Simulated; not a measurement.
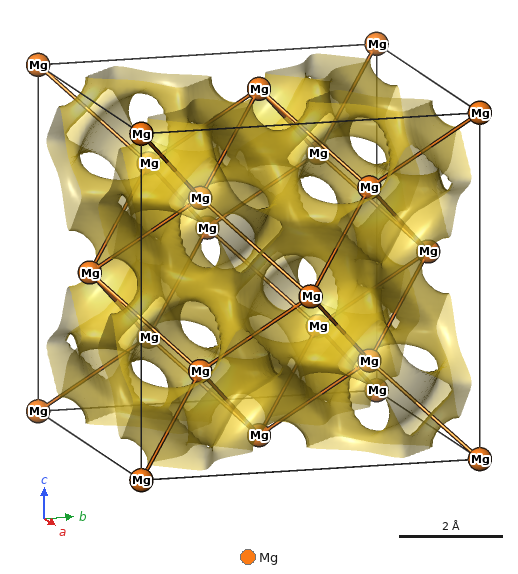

Figure. Mg. Isosurface of the electron localisation function at 0.55 (yellow), seen slightly off an axis. Core shells and regions of very low density are left out. Sticks mark near contacts.

Space group Fm-3m; a generated structure, not necessarily the stable one.

Theory: Kohn-Sham DFT of a periodic cell, BLYP with D4, built-in PAW.

In a PAW calculation such maps are meaningful between the atoms, not at the nuclei.

Question: Describe the localisation domains.

Answer: The surface consists of one network that runs through the whole crystal, counted in one cell of 12 atoms. Regions shared between cells count once. There are no localised bonds or lone pairs at this value.

Values along some short contacts:
Mg–Mg (2.99 Å): the ELF peaks at about 0.70 between the atoms.

Run time: the BLYP+D4 cell relaxation behind this (3 atoms in its input) took 5.7 s on 2 threads of Arm Neoverse V2, with a peak memory of 0.32 GiB. The host was shared with other jobs. The program was a development build.
